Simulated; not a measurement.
# LiMnO2: a trial structure relaxed

Where does LiMnO2 go from the start given, CaCN2 type (R-3m, No. 166)?

Computed with an electronic-structure code (DFT PBE, scalar-relativistic, plane waves, PAW, unless a step's input says otherwise).

## 1. The starting structure

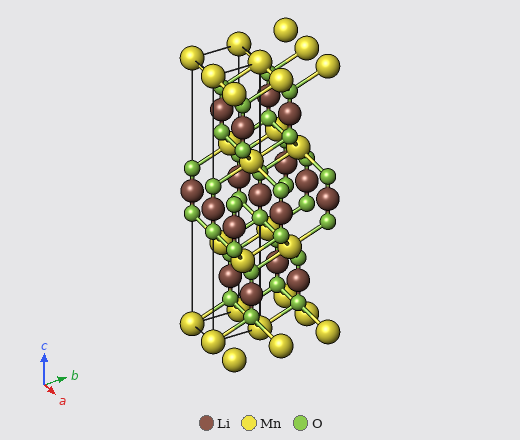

Start, viewed slightly off an axis; lithium brown, manganese yellow, oxygen green. 2×2×1 cells are drawn. Atoms on the faces are drawn again on the opposite ones. The cell drawn here is the conventional one.

As a file:

```
CELL_PARAMETERS angstrom
1.62955 0.94082 4.31936
-1.62955 0.94082 4.31936
0.00000 -1.88164 4.31936
ATOMIC_POSITIONS crystal
Li 0.50000 0.50000 0.50000
Mn 0.00000 0.00000 0.00000
O 0.41500 0.41500 0.41500
O 0.58500 0.58500 0.58500
```

## 2. Quick check of gap, pressure and forces

input.yaml reads:

```yaml
crystal:
  lattice:
    - [1.6295453137, 0.9408184255, 4.3193638087]
    - [-1.6295453137, 0.9408184255, 4.3193638087]
    - [0.0, -1.881636851, 4.3193638087]
  atoms:
    - { symbol: Li, position: [0.5, 0.5, 0.5] }
    - { symbol: Mn, position: [0.0, 0.0, 0.0], spin: 4.0 }
    - { symbol: O, position: [0.415, 0.415, 0.415] }
    - { symbol: O, position: [0.585, 0.585, 0.585] }
basis:
  ecutwfc: 420
kpoints:
  mp_grid: { grid: [6, 6, 6] }
hamiltonian:
  xc: pbe
scf:
  occupations: { method: gaussian, width: 0.1 }
  lower_state_search: "off"
output:
  forces: true
  stress: true
  eigenvalues: true
  populations: true
magnetization:
  spin_polarized: true
```

Launch:

```sh
dft run input.yaml --threads 1 --pin off --max-ram 2560MiB --backend cpu --events-out ev --progress --plain --runs-dir out
```

The program printed, shortened:

```text
[...]
SCF converged after 13 iterations
Magnetization: 4.0000 μB (17.0000 up, 13.0000 down)
Absolute magnetization: 4.4849 μB (∫|ρ↑−ρ↓|, with the PAW one-centre terms)
Spin contamination: 0.2842 ħ² per cell (⟨S²⟩ above its minimum at these occupations)
Per-site moments (μB) at R_I (Å): [(-0.019044150698812528, 0.45434308062763107), (3.7541987702572586, 0.8905069532420054), (-0.03437060953737911, 0.45434308062763146), (-0.03437060953737897, 0.45434308062763107)]
Free energy (F): -5227.344546 eV
[...]
E sigma→0 (E₀):  -5227.340142 eV
Entropy (-TS):   -0.008808 eV (-2.202 meV/atom)
Fermi energy:    8.767328 eV
[...]
--- Forces (eV/Å), atoms counted from 1 ---
[...]
--- Stress (GPa, compression-positive) ---
       -9.576930       0.000000      -0.000000
        0.000000      -9.576930       0.000000
       -0.000000       0.000000     236.560161
  P = ⅓ Tr σ = 72.4688 GPa (724.688 kbar)
--- Band table (eV; the first three rows and the last of 64) ---
  k-point 0 ↑: bands = ["-72.8048", "-41.5757", "-41.5070", "-41.5070", "-37.6748", "-10.0864", "-9.0164", "3.4477", "3.4477", "4.6174", "4.7972", "4.7972", "5.2700", "6.1932", "6.1932", "8.4422", "9.0037", "9.0037", "10.9993", "15.6730", "19.8341"]
[...]
--- Löwdin populations: 4 sites ---
  site symbol       q [e]    m [muB]
     0     Li      2.0841    -0.0723
     1     Mn     13.6869     4.1577
     2      O      7.0273    -0.0516
     3      O      7.0273    -0.0516
  spilling = 0.005812 (of n_electrons = 30.000000)
```

Wall time 4.5 s (1 thread of Arm Neoverse V2, shared host); peak memory 0.32 GiB.

Per atom:

```csv
atom,moment in the atom's sphere (μB),Löwdin electrons
Li1,-0.02,2.08
Mn2,3.75,13.69
O3,-0.03,7.03
O4,-0.03,7.03
```

The Löwdin counts miss 0.17 of the 30 electrons, which the atomic orbitals do not span, so they are no charges.

The probe gives pressure 72.5 GPa, largest force 26.38 eV/Å, gap on this mesh none (metal). Stress or forces are large, so a loose relaxation on a coarse mesh comes first.

(Part 1 of 3 ends here.)
